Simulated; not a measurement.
**Run report: ZnO, band-structure calculation**

- system: ZnO (I-4m2, 2 atoms in the cell)
- method: DFT, PBE, plane waves, PAW, no spin polarisation

The structure was built on a prototype by a generator. The geometry comes from this level: r2SCAN (a point of a series of strains). It belongs to a series of runs on one base structure; here: biaxial_xy strain +0.5%.

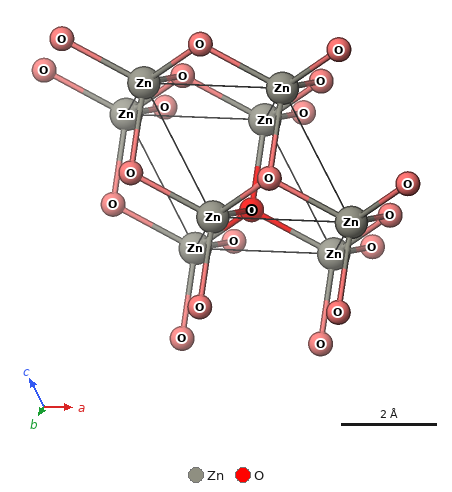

Figure 1. The structure as given in the input (ball-and-stick view of the reduced cell, seen at an oblique angle; neighbours outside the cell are drawn fainter). Near neighbours in the crystal (not all of them lie inside the picture): Zn has 4 O at 1.98 Å; O has 4 Zn at 1.98 Å.

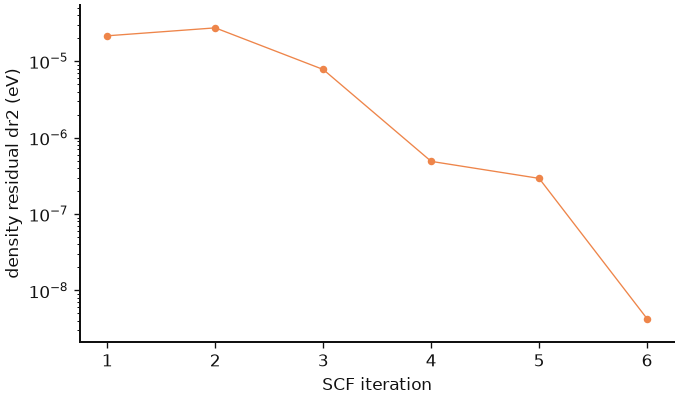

Figure 2. Convergence of the self-consistent field: density residual dr2 against the SCF iteration. The residual falls almost steadily, with no more than small rises.

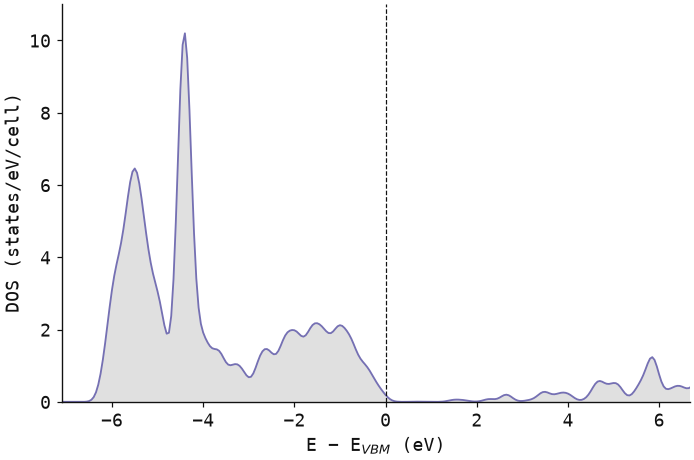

Figure 3. Density of states (the curve is built from the levels of the k mesh with Gaussians 0.3 eV wide, which also blur the band edges), with energies from the valence-band top. There is a gap of 0.68 eV on the k-point mesh. Small ripples come from the finite k-point mesh.

The input that produced these results follows, with the program's output.

### Input file
```yaml
crystal:
  lattice:
    - [0.0, 2.286637593, 2.2763938208]
    - [2.286637593, 0.0, 2.2763938208]
    - [2.286637593, 2.286637593, 0.0]
  atoms:
    - { symbol: Zn, position: [0.0, 0.0, 0.0] }
    - { symbol: O, position: [0.25, 0.25, 0.25] }
kpoints:
  mp_grid: { grid: [10, 10, 10] }
  band_path:
    path:
      - [0.0, 0.0, 0.0]
      - [-0.5, -0.5, 0.0]
      - [-0.375, -0.375, 0.25]
      - [-0.375, 0.0, 0.375]
      - [0.0, 0.0, 0.5]
      - [-0.5, -0.25, 0.25]
    npoints: 1
hamiltonian:
  xc: pbe
scf:
  occupations: { method: fermi_dirac, width: 0.02 }
  n_extra_bands: 4
output:
  forces: true
  stress: true
  eigenvalues: true
```

### What the program printed
```
scf.n_extra_bands = 4 over 9 filled bands (N_el = 18.0): the run solves 13 bands
Engine: dft, aarch64-unknown-linux-gnu
Pseudopotentials: kind: paw
Pseudopotential: Zn, paw, valence charge 12, recommended cutoff 420 eV (normal), Zn.paw
Pseudopotential: O, paw, valence charge 6, recommended cutoff 420 eV (normal), O.paw
Functional definition: PBE
  parameter kappa = 0.804
  parameter beta = 0.06672455060314922
  exchange = pbe_x(kappa = kappa, mu = beta*pi^2/3)
  correlation = pbe_c(beta = beta)
Crystal: 2 atoms, lattice volume = 23.805 Å³
Basis set: ecut = 420 eV, 459 PW (Γ), exchange–correlation on 48×48×48 points (8 copies of the dense FFT grid, shifted against one another)
Bands: 13, of which v1, the nominal top of the filled ones, is band 9 counted from 1 (8 counted from 0)
Symmetry: 8 space group operations
Space group: I-4m2 (ITA 119), of the structure as read, at distance tolerance 2.9e-5 Å
k-points: 102 of 1000 (time reversal used)
Non-local potential: Zn, projectors of the file, l = 0: 2, l = 1: 2, l = 2: 3, l = 3: 1
Non-local potential: O, projectors of the file, l = 0: 2, l = 1: 2, l = 2: 1
PAW form: soft (Blöchl's): semilocal exchange-correlation on the pseudo side does not see the compensation charge
PAW one-centre angular grid: Zn, 590 points (default); XC on 64 Gauss nodes
PAW one-centre angular grid: O, 110 points (default); XC on 64 Gauss nodes
Initial density: superposition of atomic densities (neutral atoms: chi_scale 0, normalization atom), corrected by the library's trained network
Initial wavefunctions: pseudopotential atomic-orbital guess
Functional: x = pbe(κ = 0.804, μ = 0.2195149727645171), c = pbe(β = 0.06672455060314922)
SCF iter   1: F=—  HF=-3886.819655 eV  |F-HF|=—  |Δ(HF+E_count)|=         —  Δρ=5.86e-4  dr2=2.15e-5  ethr=1.77e-3  ⟨swp⟩=5.1  Hψ=7209  notcnv=0
preconditioner: auto → none  [insulator: Δε(μ)=0.678 eV  Ē_g=15.311 eV  σ=0.020 eV  W_gap=1.00  n_scr=8 (ndim 8)  ℏωp=32.3 eV  f_vac=0.018  D(μ)=0.00/eV (n_scr^D=0)  ε∞_Penn≈5.4]
SCF iter   2: F=—  HF=-3886.820662 eV  |F-HF|=—  |Δ(HF+E_count)|=   1.01e-3  Δρ=4.76e-4  dr2=2.73e-5  ethr=1.19e-7  ⟨swp⟩=3.0  Hψ=3861  notcnv=0
SCF iter   3: F=—  HF=-3886.820693 eV  |F-HF|=—  |Δ(HF+E_count)|=   3.10e-5  Δρ=2.47e-4  dr2=7.79e-6  ethr=1.19e-7  ⟨swp⟩=2.0  Hψ=2244  notcnv=0
SCF iter   4: F=—  HF=-3886.820705 eV  |F-HF|=—  |Δ(HF+E_count)|=   1.14e-5  Δρ=6.67e-5  dr2=4.89e-7  ethr=4.33e-8  ⟨swp⟩=2.5  Hψ=2185  notcnv=0
SCF iter   5: F=—  HF=-3886.820705 eV  |F-HF|=—  |Δ(HF+E_count)|=   7.33e-8  Δρ=3.73e-5  dr2=2.93e-7  ethr=2.71e-9  ⟨swp⟩=2.0  Hψ=2142  notcnv=0
SCF iter   6: F=-3886.820704 eV  HF=-3886.820704 eV  |F-HF|=9.40e-9  |Δ(HF+E_count)|=   7.40e-8  Δρ=6.91e-6  dr2=4.27e-9  ethr=5.56e-10  ⟨swp⟩=2.4  Hψ=5092  notcnv=0
SCF 1 converged in 6 iterations: F = -3886.820704 eV  dr2 = 4.27e-9
  greatest PAW one-centre occupation: 0.987 electrons in one spin orbital (limit 2), on the Zn atom at site 0 (counted from 0), in its partial waves of l = 2
NSCF: frozen V_eff on 6 k-points
SCF converged after 6 iterations
Free energy (F): -3886.820704 eV
Harris-Foulkes:  -3886.820704 eV  (|F-HF|=9.40e-9)
Internal energy: -3886.820704 eV  (E = F + TS)
E sigma→0 (E₀):  -3886.820704 eV
Fermi energy:    7.576191 eV
--- Per-component energies (eV) ---
  E_band       = 32.477975
  E_kinetic    = 305.896565
  E_local      = -1997.201440  (includes V_loc(G=0)·N_el)
  E_nonlocal   = 667.543372
  E_hartree    = 820.328108
  E_xc         = -210.021282
  E_vxc        = -144.986691  (∫ρ·V_xc dr)
  E_paw        = -1990.093480  (= ΣΔE_a)
  E_vpaw       = -439.431292  (= ΣTr[D̂ρ^β])
  E_aug_tail   = 0.002129  (compensation charges beyond the density's cutoff)
  E_ewald      = -1483.274676
  E_smearing   = -0.000000  (= −TS)
  E_closure    = 0.000000  (closes the sum)
  Σ components = -3886.820704   (vs F -3886.820704, Δ=0.00e0)
--- Forces (eV/Å), atoms counted from 1 ---
  atom   1  Zn     0.00000000    -0.00000000     0.00000000
  atom   2  O      0.00000000     0.00000000    -0.00000000
  max |Σ_I F_I| component: 1.25e-16 eV/Å
--- Stress (GPa, compression-positive) ---
        4.646323      -0.000000      -0.000000
       -0.000000       4.646323       0.000000
       -0.000000       0.000000       4.802633
  P = ⅓ Tr σ = 4.6984 GPa (46.984 kbar)
--- Band table (eV; the first three rows and the last of 102) ---
  k-point 0: bands = ["-10.8446", "1.4643", "1.4643", "1.4716", "2.7632", "2.7665", "7.2166", "7.2166", "7.2287", "7.9063", "20.6605", "20.6687", "20.6687"]
  k-point 1: bands = ["-10.7821", "1.4140", "1.4946", "1.5001", "2.7583", "2.7612", "6.4664", "7.1418", "7.1505", "8.7272", "19.8266", "20.7511", "20.7533"]
  k-point 2: bands = ["-10.6145", "1.3173", "1.5702", "1.5769", "2.7560", "2.7575", "5.4473", "6.9458", "6.9554", "9.9089", "18.2417", "20.8385", "20.8640"]
  k-point 101: bands = ["-9.9348", "1.0020", "2.3388", "2.3388", "2.7828", "2.9151", "4.0105", "4.9795", "4.9795", "12.4805", "16.1402", "18.6004", "21.4829"]
```

### File bands.tsv
```
# k_distance	band_0	band_1	band_2	band_3	band_4	band_5	band_6	band_7	band_8	band_9	band_10	band_11	band_12
# fermi_ev = 7.576191
# lock_threshold_ev = 1e-6
# [0, 0, 0] at k_distance = 0.000000
# [-0.5, -0.5, 0] at k_distance = 1.380074
# [-0.375, -0.375, 0.25] at k_distance = 1.865818
# [-0.375, 0, 0.375] at k_distance = 2.707784
# [0, 0, 0.5] at k_distance = 3.549750
# [-0.5, -0.25, 0.25] at k_distance = 4.523426
# levels_relative_to = fermi_ev
# free_energy_ev = -3886.820704
# largest_residual_norms_ev = 3.613e-4 3.935e-4 2.367e-4 5.081e-4 7.584e-4 5.814e-4 1.694e-4 6.079e-4 9.266e-4 7.534e-4 8.414e-4 4.189e-4 1.979e-3
0.000000	-18.420826	-6.111925	-6.111925	-6.104545	-4.812974	-4.809666	-0.359636	-0.359636	-0.347499	0.330148	13.084279	13.092503	13.092503
1.380074	-17.511031	-6.574205	-5.237408	-5.237408	-4.793423	-4.661122	-3.565696	-2.596691	-2.596691	4.904289	8.563988	11.024201	13.906715
1.865818	-17.527996	-6.246537	-5.442152	-5.091300	-4.741316	-4.519584	-4.397509	-3.020481	-2.078735	6.318591	8.187068	10.267855	13.567244
2.707784	-17.531145	-6.252556	-5.435427	-5.083197	-4.742894	-4.528278	-4.402662	-3.031525	-2.064517	6.334825	8.200486	10.221312	13.607882
3.549750	-17.723381	-6.002856	-5.858518	-5.847690	-4.726094	-4.722378	-4.478089	-1.168113	-1.154532	5.134008	7.570705	12.751466	12.822771
4.523426	-17.510249	-6.096190	-5.398087	-5.333727	-4.815472	-4.324679	-4.047158	-3.346695	-2.459898	6.879671	8.582866	10.738096	10.870521
```

### Key numbers

| quantity | value |
| --- | --- |
| outcome | converged |
| space group (tolerance 0.01 Å) | I-4m2 (119) |
| electrons treated | 18 |
| free energy | −3886.8207 eV |
| Fermi energy | 7.576 eV |
| band gap | 0.68 eV |
| pressure | 4.70 GPa |
| largest force (length of the vector) | under 0.001 eV/Å |
| hardware | 4 threads of an Arm (aarch64) CPU, shared host |
| wall time | 1.8 s (CPU time 6.2 s) |
| peak memory | 0.32 GiB |
